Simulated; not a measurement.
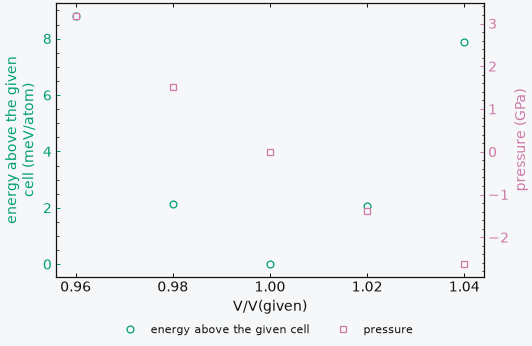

**Figure.** Energy above the given cell and pressure against V/V(given) for LaGa₂, space group P6/mmm (No. 191) (cell built by us, not taken from a database).

V(given) is 23.09 Å³/atom.

The energy above the given cell is 8.81 meV/atom at V/V(given) 0.96 and 7.87 meV/atom at 1.04; the lowest computed point is at V/V(given) 1.00 (0.00 meV/atom), and no other minimum shows among the points. The pressure falls from 3.18 GPa at V/V(given) 0.96 to −2.63 GPa at 1.04, and changes sign near 1.00. The bulk modulus is 72.1 GPa. The bulk modulus pressure slope is 3.53. The gap on the k mesh is 0 eV.

Computed with an electronic-structure code: plane-wave density functional theory, PAW datasets, Gaussian smearing 0.05 eV: equation of state, the given zero-pressure cell scaled in volume with shape and atoms relaxed (as far as symmetry leaves them free). Level: PBEsol, no spin polarisation. The state reached is without moments.

exact exchange fraction 0; fraction rule fixed; exchange screening 0 1/Å; wave cutoff 420 eV; k mesh 8×8×6.

Cell as given: a = 4.267 Å, b = 4.267 Å, c = 4.393 Å, α = 90.00°, β = 90.00°, γ = 120.00°; 3 atoms.

Keep in mind: no spin-orbit coupling, which matters for these elements.

Cost: 5 of the runs behind this (PBEsol fixed-volume relaxation; inputs of 3 atoms) took 3.6 to 3.8 s of wall time each (median 3.7 s), on 4 threads of Arm Neoverse V1. Launch command: `dft run input.yaml --threads 4 --pin off --max-ram 6144MiB --backend cpu --events-out ev --progress --plain --runs-dir out`. The hosts were shared, so the times are rough. The program was a development build.
